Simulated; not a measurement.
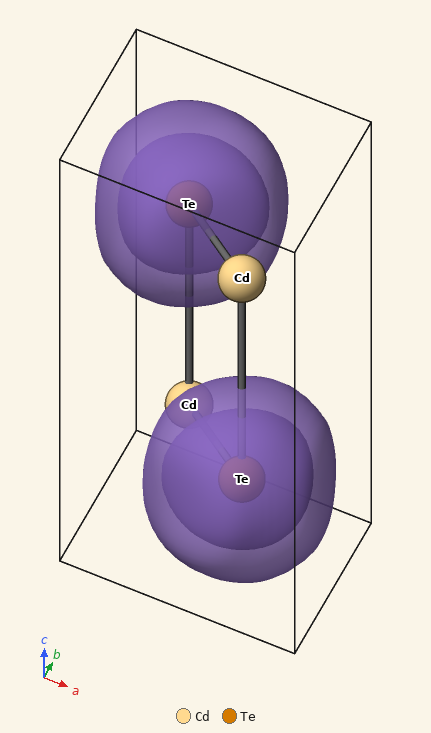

Figure 1: CdTe. Isosurface of the ELF at 0.6 (purple), seen at an oblique angle. Only the valence region is drawn (cores and ρ < 0.01 e/Å³ removed). Sticks mark near contacts.

Space group P6₃/mmc; started from the h-MgO (five-fold) prototype, which need not be the ambient phase; PAW files of the earlier set (soft_1).

All numbers below come from DFT, HSE06, plane waves, PAW.

In a PAW calculation such maps are meaningful between the atoms, not at the nuclei.

> Describe the localisation domains.

At this value the surface marks out two regions wrapped around Te (the valence shell of each), counted in one cell of 4 atoms. Any copies at cell faces, edges or corners count once. Along the contacts the grid gives the following. Cd–Te (2.82 Å): the ELF peaks at about 0.65 in the valence shell of Te, 1.2 Å from its nucleus, and is about 0.50 at the midpoint.

Time and hardware: the HSE06 single point behind this (4 atoms in its input) took 63 s of wall time on 4 threads of Arm Neoverse N1, with a peak memory of 2.4 GiB. The host was shared, and the program was a development build.
